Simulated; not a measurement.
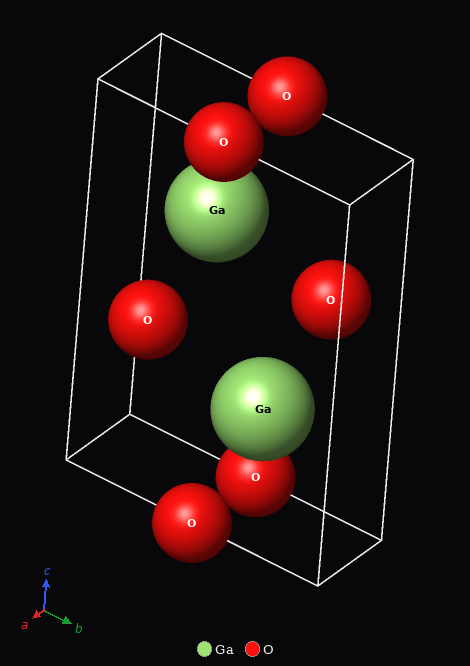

Spheres-only representation of a periodic structure, projected slightly off an axis. The frame is the cell (the run's own, in a reduced setting); atoms at its boundary are shown with their periodic copies.

```yaml
crystal:
  lattice:
    - [2.93895, 0.00000, 0.00000]
    - [0.00000, -3.92625, 0.00000]
    - [-1.46947, 1.96312, -4.64257]
  atoms:
    - { symbol: Ga, position: [0.34575, 0.34575, 0.69149] }
    - { symbol: Ga, position: [0.65425, 0.65425, 0.30851] }
    - { symbol: O, position: [0.00000, 0.50000, 0.00000] }
    - { symbol: O, position: [0.30100, 0.80100, 0.60199] }
    - { symbol: O, position: [0.69900, 0.19900, 0.39801] }
```

Results below were computed with DFT PBE, scalar-relativistic, plane waves, PAW; the settings were an energy cutoff of 420 eV, k-points about 0.22 Å⁻¹ apart, Gaussian smearing of 0.02 eV, no spin polarisation.

List the Bader charges.

Answer. Ga +1.89 e; O -1.26 e.

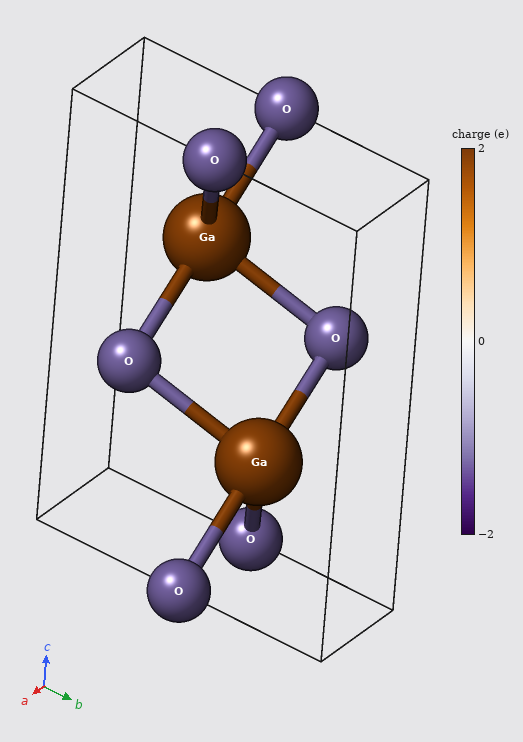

The atoms coloured by those charges.

It goes back to a structure type filled with these elements by a generator (whether the compound takes this form wasn't checked). Earlier steps of the study may have refined or changed the cell and positions. An electronic-structure calculation with the program was run on it.

Cost: the PBE single point behind this (5 atoms in its input) took 1.8 min on one thread of Arm Neoverse V2, with a peak memory of 1 GiB. Command: `dft run input.yaml --threads 1 --pin off --max-ram 2560MiB --backend cpu --events-out ev --progress --plain --runs-dir out`. The host was shared, so the time is rough. The program was a development build.
